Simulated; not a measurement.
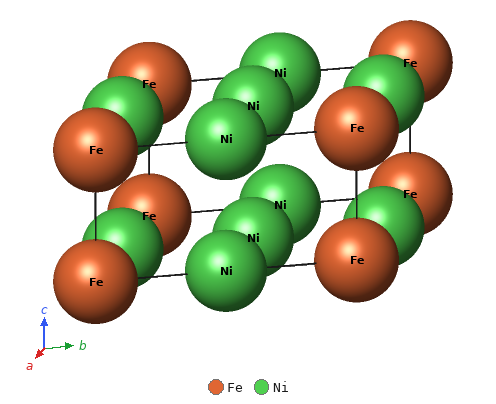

This spheres-only model is shown slightly off an axis. One conventional unit cell is framed, with atoms on its boundary repeated. Cell: a = 4.85 Å, b = 4.85 Å, c = 2.39 Å, α = 90.00°, β = 90.00°, γ = 120.00°.

The cell started as a random cell made by a generator, so it need not be a real form of the compound. Earlier steps of the study, as a rule a relaxation of our own, may have changed the cell and positions, so they can lie some per cent off the listed ones. The program was used for an electronic-structure calculation on it.

Q: Notes on the structure:

A: The solid is FeNi₃. The lattice is primitive hexagonal and the space group P6/mmm (No. 191). It has 4 atoms to the cell (1 Fe, 3 Ni). The coordination shell of Fe holds six Ni and two Fe (about 2.4 Å to Ni, 2.4 Å to Fe). The coordination shell of Ni holds six Ni and two Fe (about 2.4 Å to Ni, 2.4 Å to Fe).

Setup: DFT PBE, scalar-relativistic, plane waves, PAW; 420 eV cutoff, Brillouin-zone sampling on a 12×12×20 mesh, Gaussian smearing of 0.1 eV, collinear spins.

Q: Which atoms carry magnetic moments in this run, and how do they order?

A: The state reached is ferromagnetic. Sizes: Fe 2.7 μB and Ni 0.6 μB; net moment 4.4 μB in the run's cell of 4 atoms.

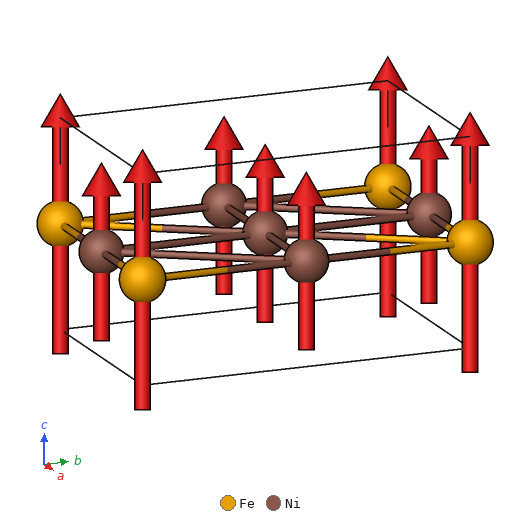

Site moments above 0.25 μB as arrows, small induced ones on non-metal atoms left out (red along the largest or up, blue against, purple across). The run's cell of 4 atoms is drawn, so axes and origin can differ from the first picture.

Q: Predict the gap.

A: No gap: in this calculation bands cross the Fermi level.

Q: How charged are the atoms, by the Bader scheme?

A: Fe +0.26 e; Ni -0.09 e.

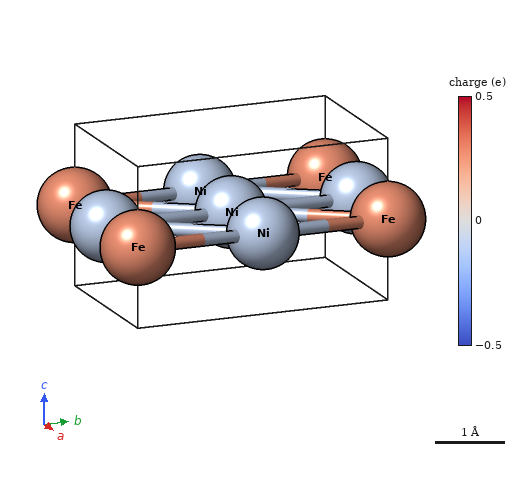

The atoms coloured by those charges. The run's cell of 4 atoms is drawn, so axes and origin can differ from the first picture.

Q: Is this the optimised geometry for these settings?

A: Yes. All forces vanish to within 0.01 eV/Å. The pressure is 0.0 GPa, close to zero.

Cost: the run behind this (4 atoms in its input, 2 SCF iterations) needed 2.1 min on one thread of Arm Neoverse V2, with a peak memory of 0.86 GiB. Launch command: `dft run input.yaml --threads 1 --pin off --max-ram 2560MiB --backend cpu --events-out ev --progress --plain --runs-dir out`. The host was shared, so the time is rough. The program was a development build.
